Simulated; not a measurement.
**Run report: HgS, Wannier-function calculation**

HgS (F-43m, 2 atoms in the cell), set up with DFT, PBE, plane waves, PAW.

The structure was built on a prototype by a generator. The geometry comes from this level: r2SCAN.

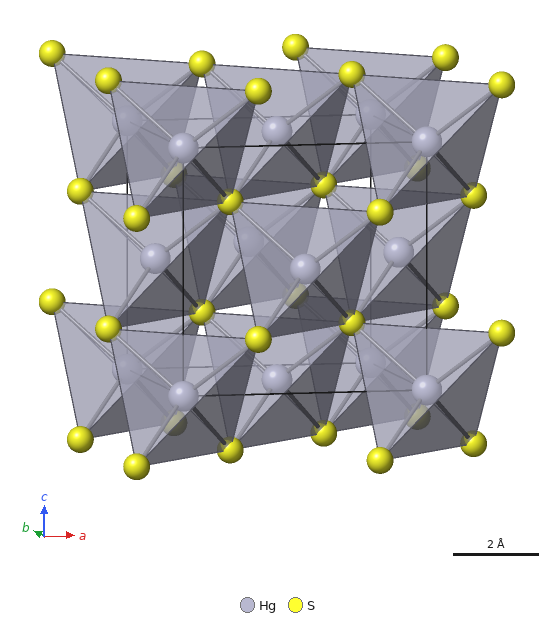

The structure as given in the input (polyhedral view of the cell 4 times as large as that of the calculation, set on its symmetry axes, seen slightly off an axis; polyhedra are completed across the faces of the cell). An atom can appear more than once, as a periodic image.

**What the run reported**

| quantity | value |
| --- | --- |
| outcome | refused by the program |
| space group (tolerance 0.01 Å) | F-43m (216) |
| hardware | 4 threads of Arm Neoverse V1, 24 GiB of memory available, shared host |

**Diagnosis**

Some settings of this run were drawn to be unusual or wrong. The program refused the input: “inconsistent input (output.wannier.projections): output.wannier: the Hg pseudopotential carries no l=3 pseudo-atomic shell — pick an l its table provides”

**Input**
```yaml
crystal:
  lattice:
    - [0.0, 2.9651863031, 2.9651863031]
    - [2.9651863031, 0.0, 2.9651863031]
    - [2.9651863031, 2.9651863031, 0.0]
  atoms:
    - { symbol: Hg, position: [0.0, 0.0, 0.0] }
    - { symbol: S, position: [0.25, 0.25, 0.25] }
kpoints:
  mp_grid: { grid: [6, 6, 6] }
  band_path:
    path:
      - [[0.0, 0.0, 0.0], [-0.5, -0.5, -7.990553554273e-34], [-0.375, -0.375, 0.25]]
      - [[-0.375, -3.810641492457e-18, 0.375], [0.0, 0.0, 0.0], [-1.432025981521e-17, -1.432025981521e-17, 0.5], [-0.5, -0.25, 0.25], [-0.5, -0.5, -7.990553554273e-34]]
    npoints: 10
hamiltonian:
  xc: pbe
scf:
  occupations: { method: fermi_dirac, width: 0.02 }
  n_extra_bands: 7
output:
  forces: false
  stress: false
  eigenvalues: true
  wannier:
    kmesh: [6, 6, 6]
    projections: [{ species: Hg, l: f }]
    minimise: true
    write_hr: true
    conv_tol: 1.0e-08
    max_iter: 1000
    disentanglement: { window: [-18.31, 23.69], frozen_window: [1.69, 9.19] }
```

Command:
```bash
dft run input.yaml --threads 4 --pin off --max-ram 3686MiB --backend cpu --events-out ev --progress --plain --runs-dir out
```

**The program's output**
```
Error: inconsistent input (output.wannier.projections): output.wannier: the Hg pseudopotential carries no l=3 pseudo-atomic shell — pick an l its table provides
```

Run time: the run behind this (2 atoms in its input) lasted 0.07 s of wall time on 4 threads of Arm Neoverse V1. The machine was shared, so the time is rough. The program was a development build.
